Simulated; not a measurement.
System: ZrCu, space group Pm-3m (No. 221) (cell built by us, not taken from a database).

Structure:
```
Zr Cu
1.0
     3.27054    0.00000    0.00000
     0.00000    3.27054    0.00000
     0.00000    0.00000    3.27054
Zr Cu
1 1
Direct
  0.00000 0.00000 0.00000
  0.50000 0.50000 0.50000
```

Computed with an electronic-structure code: plane-wave density functional theory, PAW datasets, Gaussian smearing 0.05 eV: equation of state, the given cell scaled in volume with shape and atoms relaxed at each volume (as far as symmetry leaves them free); third-order Birch-Murnaghan fit. Level: PBE, no spin polarisation.

PAW set soft_2; wave cutoff 420 eV; k mesh 10×10×10.

V(given) is 17.49 Å³/atom.

Predict the energy above the given cell against V/V(given). The V/V(given) takes the values 0.945, 0.960, 0.980, 1.000, 1.020, 1.040, 1.070, 1.100.

A third-order Birch–Murnaghan fit gives V0 = 17.49 Å³/atom, B0 = 119 GPa and B′ = 4.2. The energy above the given cell is 21.61 meV/atom at V/V(given) 0.945 and 54.85 meV/atom at 1.100; the lowest computed point is at V/V(given) 1.000 (0.00 meV/atom). The solid is metallic at every point.

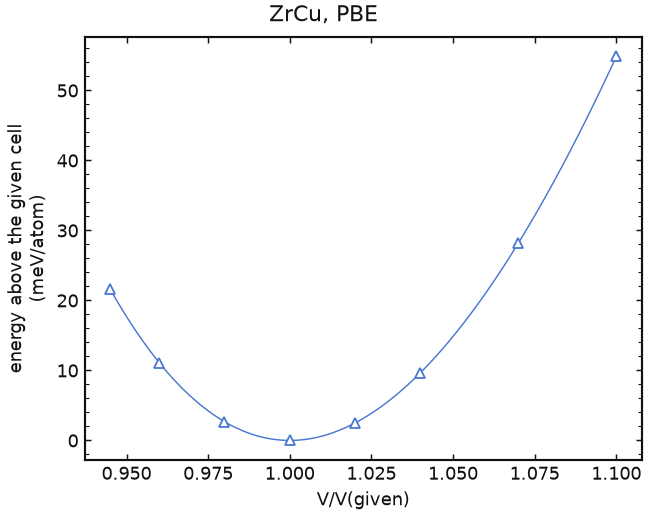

Run times: 8 of the runs behind this (PBE single point; inputs of 2 atoms) took 1.1 to 8.6 s of wall time each (median 1.2 s), on 2 threads of Arm Neoverse V1. Launch command: `dft run input.yaml --threads 2 --pin off --max-ram 2662MiB --backend cpu --events-out ev --progress --plain --runs-dir out`. The hosts were shared, and the program was a development build.
